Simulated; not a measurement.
System: wurtzite InAs, space group P6_3mc, 4 atoms in the cell, relaxed with r2SCAN, then under −2 % hydrostatic strain; a = 4.226 Å, c = 6.938 Å (hexagonal axes). Run without spin-orbit coupling: r2SCAN, built-in PAW set, 12×12×4 k mesh, 500 eV cutoff, Fermi-Dirac smearing of 0.02 eV. Run with it: r2SCAN, built-in PAW set, 12×12×4 k mesh, 500 eV cutoff, Fermi-Dirac smearing of 0.02 eV. Neither carries moments.

Without spin-orbit coupling the direct gap is 0.47 eV at Γ.

Q: What does spin-orbit coupling change near the gap?

A: Without it a twofold level lies 0.128 eV above a single one. The coupling mixes them into three pairs, the lower two 0.073 and 0.396 eV under the top one. The vertical gap goes from 0.47 to 0.37 eV at Γ. The smallest gap over all k points computed narrows from 0.47 eV (valence top at Γ, conduction bottom at Γ) to 0.37 eV.

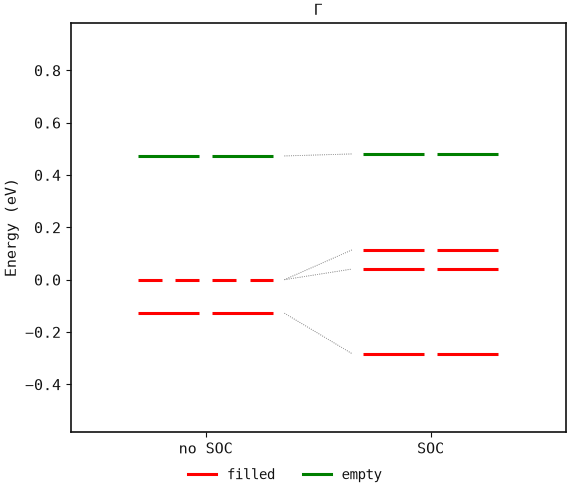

Levels at Γ, each bar one state with spin counted. Zero is the valence top without spin-orbit coupling, and the two sets are aligned on the mean of the six top valence states at Γ.

The PAW data sets were made with another functional. LDA, GGA and most meta-GGA functionals understate gaps. The usual form of InAs is zincblende.

Run times: of two timed runs behind this (inputs of 4 atoms), the shorter took 16 s of wall time and the longer 37 s, on 2 threads of AMD EPYC 7R13 (Zen 3), plus one NVIDIA H100 GPU for one of the runs. For example: r2SCAN single point, 16 s on 2 threads. The hosts were shared with other jobs. The program was a development build.
